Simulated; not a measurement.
## Electronic structure of EuS (slab) in real space

```
CELL_PARAMETERS angstrom
4.23306 0.00000 0.00000
-2.11653 3.66594 0.00000
0.00000 0.00000 23.64070
ATOMIC_POSITIONS crystal
Eu 0.33333 0.66667 0.31725
S 0.66667 0.33333 0.39035
Eu 0.00000 0.00000 0.46345
S 0.33333 0.66667 0.53655
Eu 0.66667 0.33333 0.60965
S 0.00000 0.00000 0.68275
```

Built by placing these elements on a known structure type; not relaxed (largest force 1.2 eV/Å); Hubbard U of 6 eV on Eu f only; spin-polarised.

All numbers below come from an electronic-structure code, DFT PBE+U, scalar-relativistic, plane waves, PAW.

Core electrons are frozen (PAW), and the valence fields are smoothed inside the atomic spheres.

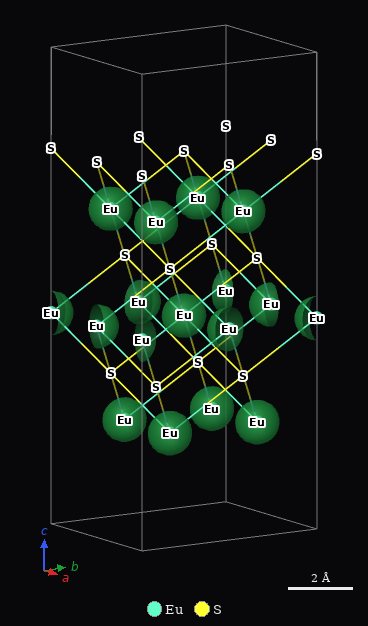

Figure 1. Isosurfaces of the spin density (up minus down) at +1 (green) and −1 e/Å³ (red), seen slightly off an axis. Sticks mark near contacts.

**Which atoms carry the moments, and with what signs?**

The spin density sits on Eu: +6.9 μB (×3) in one cell of 6 atoms, with smaller moments on S (up to −0.63 μB): parallel moments (a ferromagnetic arrangement) in this solution. The cell of the calculation (6 atoms) carries 20.8 μB of net spin moment. Only one sign reaches the isovalue.

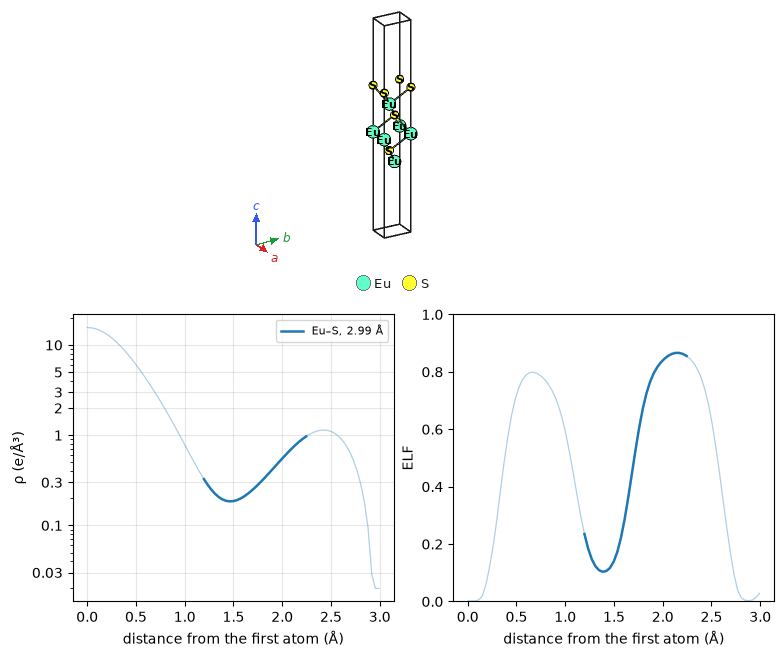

Figure 2. Valence electron density and electron localisation function along straight lines between neighbouring atoms. Thin, pale parts lie inside the atomic spheres. The structure is drawn too.

**What can be read from the curves?**

Eu–S (2.99 Å): the density is about 0.19 e/Å³ at the midpoint; the ELF peaks at about 0.85 in the valence shell of S, 0.9 Å from its nucleus, and drops to about 0.10 between the two atoms: no localised pair shows between them.

**Does the calculation give a band gap?**

It has no gap at the Fermi level in this calculation.

Run time: a run of the PBE+U single point behind this (6 atoms in its input) needed 6.1 min (wall time) on 2 threads of Arm Neoverse V1, with a peak memory of 1.3 GiB. Command: `dft run input.yaml --threads 2 --pin off --max-ram 4096MiB --backend cpu --events-out ev --progress --plain --runs-dir out`. The host was shared with other jobs. The program was a development build.
